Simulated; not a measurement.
# 128-atom supercell of zincblende AlAs

Aim: the perfect cell at several levels of theory (PBEsol, HSE06 and r²SCAN), as the reference that defects and stacks are counted from.

Method: density functional theory, PAW datasets, plane waves.

### 1 The starting cell

128 atoms (64 Al, 64 As); a = 16.049 Å, b = 16.049 Å, c = 16.049 Å, α = 60.00°, β = 60.00°, γ = 60.00°.

Plan of the steps: (2) PBEsol single point at the single k point (¼, ¼, ¼), on 1 × NVIDIA GB300 with 8 threads of Arm Neoverse-V2; (3) HSE06 single point at the single k point (¼, ¼, ¼), on 1 × NVIDIA GB300 with 8 threads of Arm Neoverse-V2; (4) r²SCAN single point at the single k point (¼, ¼, ¼), on 1 × NVIDIA GB300 with 8 threads of Arm Neoverse-V2.

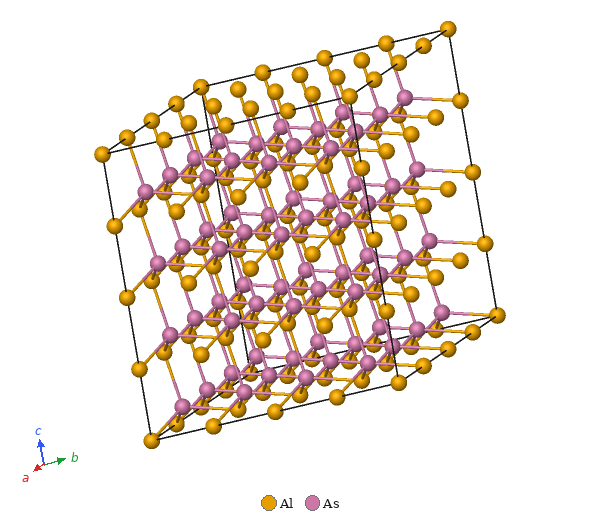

The starting cell, seen slightly off an axis (aluminium amber, arsenic pink). Atoms on faces are repeated.

### 2 Single point with PBEsol

Contents of in.yaml:

```yaml
crystal:
  lattice:
    - [0.000000, 11.348197, 11.348197]
    - [11.348197, 0.000000, 11.348197]
    - [11.348197, 11.348197, 0.000000]
  atoms:
    - { symbol: Al, position: [0.000000, 0.000000, 0.000000] }
    - { symbol: Al, position: [0.500000, 0.000000, 0.000000] }
    - { symbol: Al, position: [0.000000, 0.500000, 0.000000] }
    - { symbol: Al, position: [0.000000, 0.000000, 0.500000] }
    - { symbol: Al, position: [0.250000, 0.250000, 0.250000] }
    - { symbol: Al, position: [0.500000, 0.500000, 0.000000] }
    - { symbol: Al, position: [0.500000, 0.000000, 0.500000] }
    - { symbol: Al, position: [0.750000, 0.250000, 0.250000] }
    - { symbol: Al, position: [0.000000, 0.500000, 0.500000] }
    - { symbol: Al, position: [0.250000, 0.750000, 0.250000] }
    - { symbol: Al, position: [0.250000, 0.250000, 0.750000] }
    - { symbol: Al, position: [0.500000, 0.500000, 0.500000] }
    - { symbol: Al, position: [0.750000, 0.750000, 0.250000] }
    - { symbol: Al, position: [0.750000, 0.250000, 0.750000] }
    - { symbol: Al, position: [0.250000, 0.750000, 0.750000] }
    - { symbol: Al, position: [0.750000, 0.750000, 0.750000] }
    - { symbol: Al, position: [0.000000, 0.000000, 0.250000] }
    - { symbol: Al, position: [0.250000, 0.250000, 0.000000] }
    - { symbol: Al, position: [0.500000, 0.000000, 0.250000] }
    - { symbol: Al, position: [0.750000, 0.250000, 0.000000] }
    - { symbol: Al, position: [0.000000, 0.500000, 0.250000] }
    - { symbol: Al, position: [0.250000, 0.750000, 0.000000] }
    - { symbol: Al, position: [0.000000, 0.000000, 0.750000] }
    - { symbol: Al, position: [0.250000, 0.250000, 0.500000] }
    - { symbol: Al, position: [0.500000, 0.500000, 0.250000] }
    - { symbol: Al, position: [0.750000, 0.750000, 0.000000] }
    - { symbol: Al, position: [0.500000, 0.000000, 0.750000] }
    - { symbol: Al, position: [0.750000, 0.250000, 0.500000] }
    - { symbol: Al, position: [0.000000, 0.500000, 0.750000] }
    - { symbol: Al, position: [0.250000, 0.750000, 0.500000] }
    - { symbol: Al, position: [0.500000, 0.500000, 0.750000] }
    - { symbol: Al, position: [0.750000, 0.750000, 0.500000] }
    - { symbol: Al, position: [0.000000, 0.250000, 0.000000] }
    - { symbol: Al, position: [0.250000, 0.000000, 0.250000] }
    - { symbol: Al, position: [0.500000, 0.250000, 0.000000] }
    - { symbol: Al, position: [0.750000, 0.000000, 0.250000] }
    - { symbol: Al, position: [0.000000, 0.750000, 0.000000] }
    - { symbol: Al, position: [0.000000, 0.250000, 0.500000] }
    - { symbol: Al, position: [0.250000, 0.500000, 0.250000] }
    - { symbol: Al, position: [0.500000, 0.750000, 0.000000] }
    - { symbol: Al, position: [0.250000, 0.000000, 0.750000] }
    - { symbol: Al, position: [0.500000, 0.250000, 0.500000] }
    - { symbol: Al, position: [0.750000, 0.500000, 0.250000] }
    - { symbol: Al, position: [0.750000, 0.000000, 0.750000] }
    - { symbol: Al, position: [0.000000, 0.750000, 0.500000] }
    - { symbol: Al, position: [0.250000, 0.500000, 0.750000] }
    - { symbol: Al, position: [0.500000, 0.750000, 0.500000] }
    - { symbol: Al, position: [0.750000, 0.500000, 0.750000] }
    - { symbol: Al, position: [0.250000, 0.000000, 0.000000] }
    - { symbol: Al, position: [0.750000, 0.000000, 0.000000] }
    - { symbol: Al, position: [0.000000, 0.250000, 0.250000] }
    - { symbol: Al, position: [0.250000, 0.500000, 0.000000] }
    - { symbol: Al, position: [0.250000, 0.000000, 0.500000] }
    - { symbol: Al, position: [0.500000, 0.250000, 0.250000] }
    - { symbol: Al, position: [0.750000, 0.500000, 0.000000] }
    - { symbol: Al, position: [0.750000, 0.000000, 0.500000] }
    - { symbol: Al, position: [0.000000, 0.750000, 0.250000] }
    - { symbol: Al, position: [0.000000, 0.250000, 0.750000] }
    - { symbol: Al, position: [0.250000, 0.500000, 0.500000] }
    - { symbol: Al, position: [0.500000, 0.750000, 0.250000] }
    - { symbol: Al, position: [0.500000, 0.250000, 0.750000] }
    - { symbol: Al, position: [0.750000, 0.500000, 0.500000] }
    - { symbol: Al, position: [0.000000, 0.750000, 0.750000] }
    - { symbol: Al, position: [0.500000, 0.750000, 0.750000] }
    - { symbol: As, position: [0.062500, 0.062500, 0.062500] }
    - { symbol: As, position: [0.562500, 0.062500, 0.062500] }
    - { symbol: As, position: [0.062500, 0.562500, 0.062500] }
    - { symbol: As, position: [0.062500, 0.062500, 0.562500] }
    - { symbol: As, position: [0.312500, 0.312500, 0.312500] }
    - { symbol: As, position: [0.562500, 0.562500, 0.062500] }
    - { symbol: As, position: [0.562500, 0.062500, 0.562500] }
    - { symbol: As, position: [0.812500, 0.312500, 0.312500] }
    - { symbol: As, position: [0.062500, 0.562500, 0.562500] }
    - { symbol: As, position: [0.312500, 0.812500, 0.312500] }
    - { symbol: As, position: [0.312500, 0.312500, 0.812500] }
    - { symbol: As, position: [0.562500, 0.562500, 0.562500] }
    - { symbol: As, position: [0.812500, 0.812500, 0.312500] }
    - { symbol: As, position: [0.812500, 0.312500, 0.812500] }
    - { symbol: As, position: [0.312500, 0.812500, 0.812500] }
    - { symbol: As, position: [0.812500, 0.812500, 0.812500] }
    - { symbol: As, position: [0.062500, 0.062500, 0.312500] }
    - { symbol: As, position: [0.312500, 0.312500, 0.062500] }
    - { symbol: As, position: [0.562500, 0.062500, 0.312500] }
    - { symbol: As, position: [0.812500, 0.312500, 0.062500] }
    - { symbol: As, position: [0.062500, 0.562500, 0.312500] }
    - { symbol: As, position: [0.312500, 0.812500, 0.062500] }
    - { symbol: As, position: [0.062500, 0.062500, 0.812500] }
    - { symbol: As, position: [0.312500, 0.312500, 0.562500] }
    - { symbol: As, position: [0.562500, 0.562500, 0.312500] }
    - { symbol: As, position: [0.812500, 0.812500, 0.062500] }
    - { symbol: As, position: [0.562500, 0.062500, 0.812500] }
    - { symbol: As, position: [0.812500, 0.312500, 0.562500] }
    - { symbol: As, position: [0.062500, 0.562500, 0.812500] }
    - { symbol: As, position: [0.312500, 0.812500, 0.562500] }
    - { symbol: As, position: [0.562500, 0.562500, 0.812500] }
    - { symbol: As, position: [0.812500, 0.812500, 0.562500] }
    - { symbol: As, position: [0.062500, 0.312500, 0.062500] }
    - { symbol: As, position: [0.312500, 0.062500, 0.312500] }
    - { symbol: As, position: [0.562500, 0.312500, 0.062500] }
    - { symbol: As, position: [0.812500, 0.062500, 0.312500] }
    - { symbol: As, position: [0.062500, 0.812500, 0.062500] }
    - { symbol: As, position: [0.062500, 0.312500, 0.562500] }
    - { symbol: As, position: [0.312500, 0.562500, 0.312500] }
    - { symbol: As, position: [0.562500, 0.812500, 0.062500] }
    - { symbol: As, position: [0.312500, 0.062500, 0.812500] }
    - { symbol: As, position: [0.562500, 0.312500, 0.562500] }
    - { symbol: As, position: [0.812500, 0.562500, 0.312500] }
    - { symbol: As, position: [0.812500, 0.062500, 0.812500] }
    - { symbol: As, position: [0.062500, 0.812500, 0.562500] }
    - { symbol: As, position: [0.312500, 0.562500, 0.812500] }
    - { symbol: As, position: [0.562500, 0.812500, 0.562500] }
    - { symbol: As, position: [0.812500, 0.562500, 0.812500] }
    - { symbol: As, position: [0.312500, 0.062500, 0.062500] }
    - { symbol: As, position: [0.812500, 0.062500, 0.062500] }
    - { symbol: As, position: [0.062500, 0.312500, 0.312500] }
    - { symbol: As, position: [0.312500, 0.562500, 0.062500] }
    - { symbol: As, position: [0.312500, 0.062500, 0.562500] }
    - { symbol: As, position: [0.562500, 0.312500, 0.312500] }
    - { symbol: As, position: [0.812500, 0.562500, 0.062500] }
    - { symbol: As, position: [0.812500, 0.062500, 0.562500] }
    - { symbol: As, position: [0.062500, 0.812500, 0.312500] }
    - { symbol: As, position: [0.062500, 0.312500, 0.812500] }
    - { symbol: As, position: [0.312500, 0.562500, 0.562500] }
    - { symbol: As, position: [0.562500, 0.812500, 0.312500] }
    - { symbol: As, position: [0.562500, 0.312500, 0.812500] }
    - { symbol: As, position: [0.812500, 0.562500, 0.562500] }
    - { symbol: As, position: [0.062500, 0.812500, 0.812500] }
    - { symbol: As, position: [0.562500, 0.812500, 0.812500] }
  symmetry: { detect: false }
kpoints:
  mp_grid: { grid: [1, 1, 1], shift: [0.25, 0.25, 0.25] }
hamiltonian:
  xc: pbesol
scf:
  occupations: { method: fermi_dirac, width: 0.01 }
output:
  forces: true
  eigenvalues: true
  stress: true
  populations: true
  eigenstates: { kpoints: [[0.25, 0.25, 0.25]], e_range: [-6.0, 6.0], localisation: true }
```

From the report of the run (the log itself wasn't saved):

```csv
item,value
plane waves,57001
k points,1
bands,704
electrons,1152
SCF iterations,8
free energy (eV),-341656.6824
E at zero smearing (eV),-341656.6824
Fermi energy (eV),6.933
largest force (eV/Å),0.013 on atom 1
pressure (GPa),0.19
```

Wall time 43 s (1 × NVIDIA GB300 with 8 threads of Arm Neoverse-V2, shared host); peak host memory 6.1 GiB.

At the single k point (¼, ¼, ¼) the filled levels end at 6.172 eV and the empty ones begin at 7.698 eV, a spacing of 1.53 eV.

The states next to the gap (eigenstates.tsv), from the top filled level:

```csv
level (eV),spin,filling,atoms sharing it,main element,its share,largest atom
-0.37,both,2.00,93.4,As,0.72,–
-0.27,both,2.00,106.7,As,0.72,–
-0.27,both,2.00,106.7,As,0.72,–
0.00,both,2.00,102.3,As,0.75,–
0.00,both,2.00,102.3,As,0.75,–
1.53,both,0.00,116.6,Al,0.65,–
1.53,both,0.00,116.7,Al,0.65,–
1.53,both,0.00,117.0,Al,0.65,–
```

### 3 HSE06 on the same atoms

Edit in.yaml of step 2 so:

```diff
@@ -138,3 +138,3 @@
 hamiltonian:
-  xc: pbesol
+  xc: hse06
 scf:
@@ -144,3 +144,2 @@
   eigenvalues: true
-  stress: true
   populations: true
```

The log of this run was not kept. Its report gave:

```csv
item,value
plane waves,57001
k points,1
bands,704
electrons,1152
SCF iterations,20
outer exchange loops,2
free energy (eV),-345362.1442
E at zero smearing (eV),-345362.1442
Fermi energy (eV),6.952
largest force (eV/Å),0.011 on atom 66
```

Run time: 4.8 min. Hardware: 1 × NVIDIA GB300 with 8 threads of Arm Neoverse-V2, shared host; peak host memory 11 GiB.

Spacing of the frontier levels at the single k point (¼, ¼, ¼): 2.31 eV (5.797 to 8.111 eV).

Frontier states and how far they spread:

```csv
level (eV),spin,filling,atoms sharing it,main element,its share,largest atom
-0.40,both,2.00,95.0,As,0.71,–
-0.29,both,2.00,107.0,As,0.72,–
-0.29,both,2.00,107.0,As,0.72,–
0.00,both,2.00,103.2,As,0.74,–
0.00,both,2.00,103.2,As,0.74,–
2.31,both,0.00,116.7,Al,0.65,–
2.31,both,0.00,116.8,Al,0.65,–
2.31,both,0.00,117.0,Al,0.65,–
```

### 4 r²SCAN on the same atoms

Edit in.yaml of step 3 so:

```diff
@@ -138,3 +138,3 @@
 hamiltonian:
-  xc: hse06
+  xc: r2scan
 scf:
```

Only the run's report was kept, not its log:

```csv
item,value
plane waves,74249
k points,1
bands,704
electrons,1152
SCF iterations,8
free energy (eV),-345996.4910
E at zero smearing (eV),-345996.4910
Fermi energy (eV),7.047
largest force (eV/Å),0.010 on atom 1
```

Run time: 60 s. Hardware: 1 × NVIDIA GB300 with 8 threads of Arm Neoverse-V2, shared host; peak host memory 11 GiB.

Spacing of the frontier levels at the single k point (¼, ¼, ¼): 2.00 eV (6.048 to 8.050 eV).

Frontier states and how far they spread:

```csv
level (eV),spin,filling,atoms sharing it,main element,its share,largest atom
-0.38,both,2.00,96.8,As,0.72,–
-0.28,both,2.00,106.3,As,0.73,–
-0.28,both,2.00,106.3,As,0.73,–
0.00,both,2.00,102.2,As,0.75,–
0.00,both,2.00,102.2,As,0.75,–
2.00,both,0.00,117.0,Al,0.65,–
2.00,both,0.00,117.0,Al,0.65,–
2.00,both,0.00,117.3,Al,0.65,–
```

### 5 Results

| level | time | top filled to lowest empty (eV) | energy (eV/atom) | pressure (GPa) |
| --- | --- | --- | --- | --- |
| PBEsol | 43 s (GPU) | 1.53 | -2669.1928 | 0.19 |
| HSE06 | 4.8 min (GPU) | 2.31 | -2698.1418 | - |
| r²SCAN | 60 s (GPU) | 2.00 | -2703.0976 | - |

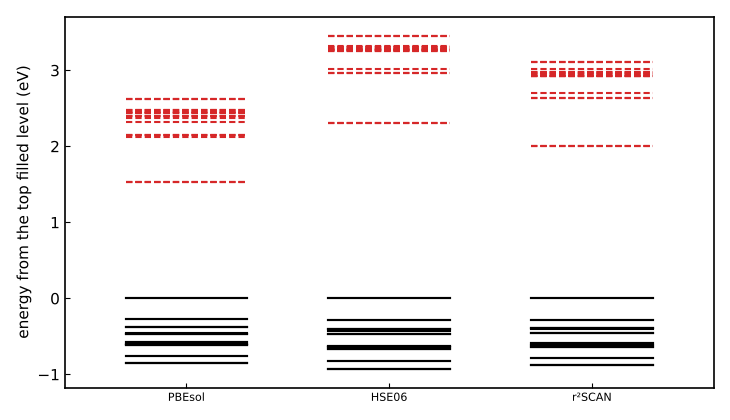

Levels near the gap by PBEsol, HSE06, r²SCAN: filled black, empty red and dashed.

**In words.** At the same k points, PBEsol gives a spacing 0.79 eV smaller and r²SCAN gives a spacing 0.31 eV smaller than the 2.31 eV of HSE06. The price of HSE06 is about 6.7 times the time of PBEsol here. No spin–orbit coupling is included; with elements this heavy it would shift the edges. With one k point the spacing samples only the states that fold onto it, so it can exceed the gap over the zone.
